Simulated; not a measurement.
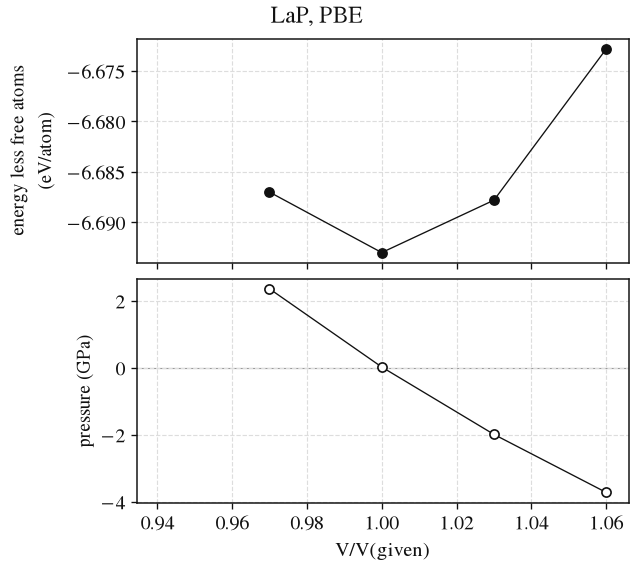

The figure shows the energy less free atoms and pressure against V/V(given) for LaP, space group Fm-3m (No. 225) (cell built by us, not taken from a database).

Starting cell:
```xyz
2
Lattice="0.0000 3.0261 3.0261 3.0261 0.0000 3.0261 3.0261 3.0261 0.0000" Properties=species:S:1:pos:R:3 pbc="T T T"
La    0.0000    0.0000    0.0000
P     3.0261    3.0261    3.0261
```

How it was computed, with an electronic-structure code: periodic Kohn-Sham DFT of a crystal at fixed atoms, scaled to the stated factor times the given cell; pressure positive in compression, energy less spherical unpolarised free atoms. Level: PBE.

- method: all-electron LAPW
- relativity: scalar
- k mesh: 11×11×11
- occupations: Fermi–Dirac
- smearing width: 0.08 eV
- basis error target: 0.25 (meV/atom)
- nucleus: Gaussian

V(given) is 27.71 Å³/atom.

The point at V/V(given) 0.941 is left out of the plot. What does the calculation give there?

| V/V(given) | energy less free atoms (eV/atom) | pressure (GPa) |
| --- | --- | --- |
| 0.941 | −6.6683 | 5.021 |

Limits of the calculation: no spin-orbit coupling on heavy atoms.

Run times: 5 timed runs behind this (inputs of 2 atoms) needed 12 to 26 s of wall time each (median 13 s), on one thread of Arm Neoverse V1. Launch command: `dft run input.yaml --threads 1 --pin off --max-ram 2048MiB --backend cpu --events-out ev --progress --plain --runs-dir out`. The hosts were shared, so the times are rough. The program was a development build.
